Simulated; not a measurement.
The calculation's input:

```
crystal:
  lattice:
    - [0.0, 3.1694976325, 3.1694976325]
    - [3.1694976325, 0.0, 3.1694976325]
    - [3.1694976325, 3.1694976325, 0.0]
  atoms:
    - { symbol: Zn, position: [0.5, 0.5, 0.5] }
    - { symbol: Zn, position: [0.25, 0.25, 0.25] }
    - { symbol: Zn, position: [0.75, 0.75, 0.75] }
    - { symbol: Au, position: [0.0, 0.0, 0.0] }
basis:
  ecutwfc: 420
kpoints:
  mp_grid: { grid: [12, 12, 12] }
hamiltonian:
  xc: pbe
scf:
  occupations: { method: gaussian, width: 0.1 }
output:
  forces: true
  stress: true
  eigenvalues: true
  write_density: true
  write_potential: true
  elf: true
  volumetric_format: npy
relax:
  adjacent_minimum: "off"
  f_tol: 0.01
  max_steps: 80
  cell: { stress_tol: 0.05 }
```

Launched as:

```sh
dft run input.yaml --threads 1 --pin off --max-ram 2560MiB --backend cpu --events-out ev --progress --plain --runs-dir out
```

Below, planes, directions and counts refer to the conventional cell (a = 6.29 Å, b = 6.29 Å, c = 6.29 Å, α = 90.00°, β = 90.00°, γ = 90.00°).

The fields are those of the relaxed geometry.

Space group Fm-3m; started from the BiF3 (D0_3)_225 prototype, which need not be the ambient phase; computed without spin polarisation.

Theory: DFT PBE, scalar-relativistic, plane waves, PAW.

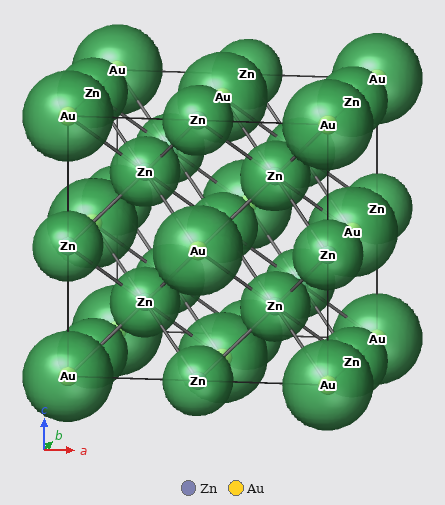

Zn₃Au. Isosurface of the valence pseudo-density at 0.6 e/Å³ (green), seen slightly off an axis. Sticks mark near contacts.

The density is the valence pseudo-density of a PAW calculation; it isn't the true density close to the nuclei.

### What does this surface tell about the bonding?

At this value the density breaks into separate islands; it holds about 80 % of the electrons treated as valence (semicore included). It bridges none of the near contacts. It is pinched off along the shortest Zn–Au (2.72 Å) and Zn–Zn (2.72 Å) contacts. On the grid the lowest density along these lines, outside the cores, is 0.27 e/Å³ (Zn–Au, 2.72 Å) and 0.2 e/Å³ (Zn–Zn, 2.72 Å).

### Does the calculation give a band gap?

It has no gap at the Fermi level at this level of theory.

The PBE cell relaxation behind this (4 atoms in its input) took 24 s (wall time) on one thread of Intel Xeon 6975P-C (Granite Rapids), with a peak memory of 0.47 GiB. The host was shared with other jobs. The program was a development build.
